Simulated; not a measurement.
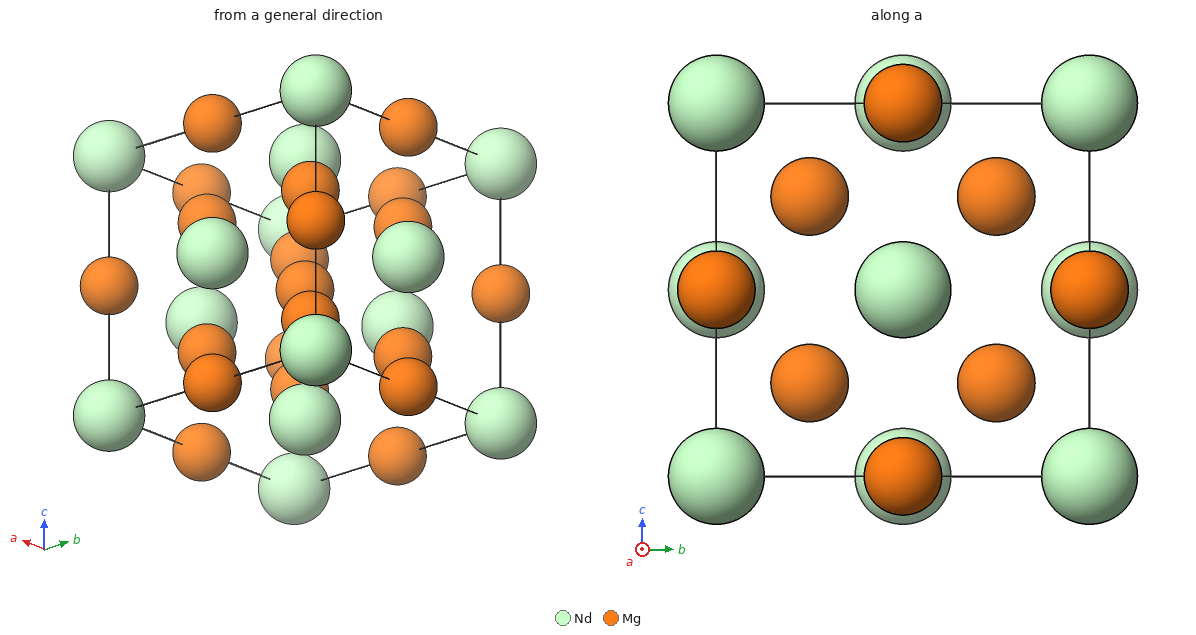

View from a general direction and along the a axis, drawn as a spheres-only model. The outline marks the conventional unit cell.

The cell is given by a = 7.307 Å, b = 7.307 Å, c = 7.307 Å, α = 90.00°, β = 90.00°, γ = 90.00°.

The composition is NdMg3.

> Give the crystal system and centring.

Face-centred cubic.

> Name the space group.

Fm-3m (No. 225), with Nd on 4a, Mg on 4b and Mg on 8c.

> Which prototype does it follow?

D0₃ (BiF₃ or Fe₃Al type).

The model was built from a structure type known for this compound. The cell was then strained or its atoms displaced on purpose. A calculation with the program used it as input.

Run time: a run of the PBEsol single point behind this (4 atoms in its input) took 54 s (wall time) on 4 threads (processor not recorded). The program was a development build.
